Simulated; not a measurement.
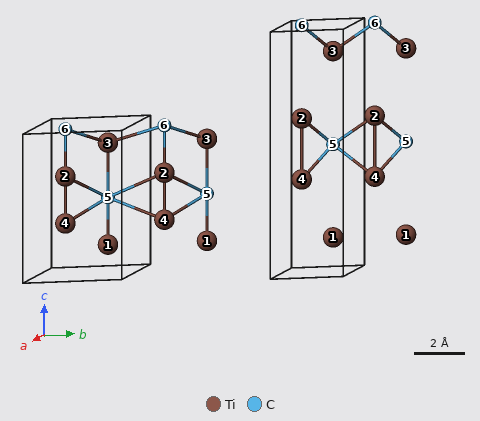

Two geometries of a crystal of Ti2C (a generated structure, set up in P6_3mc) (coarse preliminary run), drawn at one scale. One is the start of a relaxation, the other its converged end. A ball-and-stick model of the cell of the calculation, repeated 1 × 2 × 1 with one cell outlined, seen slightly off an axis.

Method: DFT PBE, scalar-relativistic, plane waves, PAW. Settings: plane-wave cutoff 420 eV; k-point mesh 6 × 6 × 4; occupations gaussian; smearing width 0.1 eV; no spin polarisation; cell and atoms relaxed; force threshold 0.04 eV/Å; at most 70 steps.

Q: Which one is relaxed?

A: The right one is the relaxed one. The largest moves relative to the cell, 0.44 Å, are those of Ti1 and Ti2. Ti1 goes along −c. By element the largest moves are Ti 0.44 Å, C 0.17 Å. The drawn cell changes as follows: a = b 4.142 → 3.052 Å (−26.3 %), c 6.133 → 10.176 Å (+65.9 %); the volume changes by −9.9 %. Some distances before and after: Ti1–C5 1.945 → 3.833 Å, Ti3–C5 2.253 → 3.834 Å, Ti1–Ti1 4.142 → 3.052 Å, Ti1–Ti3 1.935 → 2.509 Å. Near contacts open, among them: Ti1–C5 (1.95 → 3.83 Å), Ti2–C6 (1.95 → 3.83 Å), Ti3–C5 (2.25 → 3.83 Å), Ti4–C6 (2.25 → 3.83 Å). Bond angles that change, for instance: Ti4–C5–Ti4 110.1° → 89.7°, C6–Ti3–C6 110.1° → 89.7°, C5–Ti2–C5 103.3° → 89.7°. The space group (tolerance 0.01 Å) goes from P6_3mc (No. 186) to P6_3/mmc (No. 194). The energy falls by 1343 meV per atom in 20 accepted moves (24 points after the start). The largest force component goes from 2.2 to 0.0014 eV/Å. The pressure goes from 1.49 to −0.08 GPa. The line search rejected the trial step at point 9 of the run, counted from 0. At 3 points the geometry stayed and the basis and grid were re-selected for the new cell (energy shift of 142 meV per atom at most each time).

The PBE cell relaxation behind this (6 atoms in its input) needed 3.4 min of wall time on one thread of Intel Xeon Platinum 8259CL (Skylake/Cascade Lake), with a peak memory of 0.41 GiB. Launch command: `dft run input.yaml --threads 1 --pin off --max-ram 2560MiB --backend cpu --events-out ev --progress --plain --runs-dir out`. The host was shared, and the program was a development build.
